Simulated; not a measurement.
## Electronic structure of Al₈As₇ in real space

Al₈As₇, 60 atoms, a = 11.34 Å, b = 11.34 Å, c = 11.34 Å, α = 89.99°, β = 89.98°, γ = 89.98°.

Space group R3m (the run itself found P1); a generated structure, not necessarily the stable one; computed without spin polarisation.

Computed with DFT PBE, scalar-relativistic, plane waves, PAW.

Core electrons are frozen (PAW), and the valence fields are smoothed inside the atomic spheres.

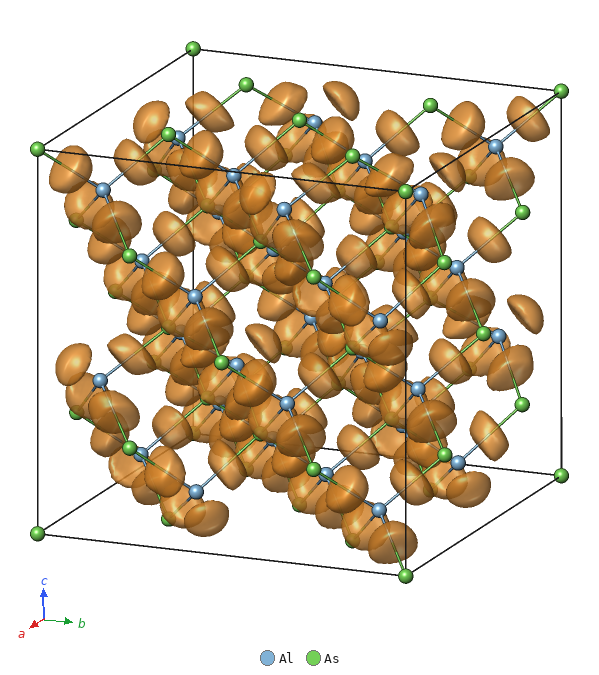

Figure 1. Isosurface of the ELF at 0.75 (orange), seen slightly off an axis. Only the valence region is drawn (cores and ρ < 0.01 e/Å³ removed). Sticks mark near contacts.

> Describe the localisation domains.

The ELF exceeds this value in 112 regions between bonded Al–As atoms and 16 pockets between the atoms, centred on no nucleus (multi-centre or interstitial), counted in one cell of 60 atoms. Regions shared between cells count once. Profiles from the grid: Al–As (2.46 Å): the ELF peaks at about 0.95 between the atoms.

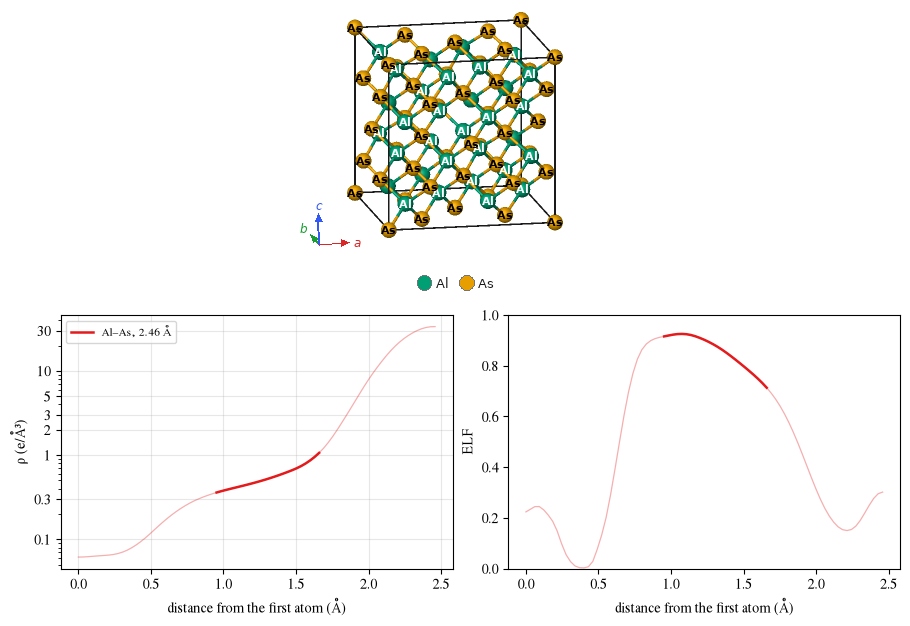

Figure 2. Valence pseudo-density and ELF along straight lines between neighbouring atoms. Thin, pale parts lie inside the atomic spheres. The structure is drawn too.

> What can be read from the curves?

Al–As (2.46 Å): the density is about 0.48 e/Å³ at the midpoint; the ELF peaks at about 0.95 between the atoms.

> Does the calculation give a band gap?

It is gapless in this calculation (a metal or semimetal).

Time and hardware: the PBE single point behind this (15 atoms in its input) took 61 s (wall time) on 4 threads of Intel Xeon at 2.7 GHz, with a peak memory of 1.6 GiB. The command was `dft run input.yaml --threads 4 --pin off --max-ram 9216MiB --backend cpu --events-out ev --progress --plain --runs-dir out`. The host was shared, and the program was a development build.
